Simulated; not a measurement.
Consider Cu₄O.

```
Cu O
1.0
     5.04892    0.00000    0.00000
     0.00000    5.04892    0.00000
     0.00000    0.00000    5.04892
Cu O
8 2
Direct
  0.25000 0.25000 0.75000
  0.75000 0.75000 0.25000
  0.25000 0.75000 0.25000
  0.75000 0.25000 0.75000
  0.75000 0.25000 0.25000
  0.25000 0.75000 0.75000
  0.25000 0.25000 0.25000
  0.75000 0.75000 0.75000
  0.00000 0.00000 0.00000
  0.50000 0.50000 0.50000
```

Space group Im-3m; a structure generated by program, which may or may not match a known phase; computed without spin polarisation.

All numbers below come from DFT PBE, scalar-relativistic, plane waves, PAW.

What can the converged valence pseudo-density and electron localisation function tell about the bonding?

Cu–O (2.19 Å): the density is about 0.38 e/Å³ at the midpoint; the ELF peaks at about 0.80 in the valence shell of O, 0.6 Å from its nucleus, and is about 0.15 at the midpoint (no localised pair shows between them).

Does the calculation make it a metal, or give it a gap?

It has no gap at the Fermi level in this calculation; for some compounds with open d or f shells that is a failure of the functional, or of the magnetic order tried, and not a property.

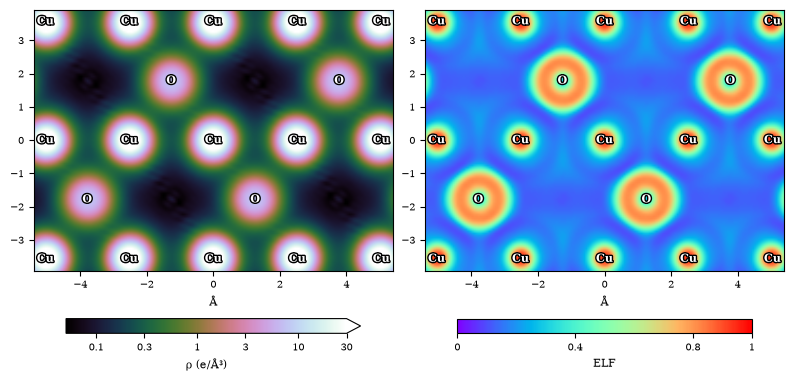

Computed valence pseudo-density and electron localisation function on the (11̄0) plane of the conventional cell, in this order. 

The density is the valence pseudo-density of a PAW calculation; it isn't the true density close to the nuclei.

A run of the PBE cell relaxation behind this (5 atoms in its input) took 16 s on one thread of Intel Xeon 6975P-C (Granite Rapids), with a peak memory of 0.46 GiB. Launch command: `dft run input.yaml --threads 1 --pin off --max-ram 2560MiB --backend cpu --events-out ev --progress --plain --runs-dir out`. The host was shared, so the time is rough. The program was a development build.
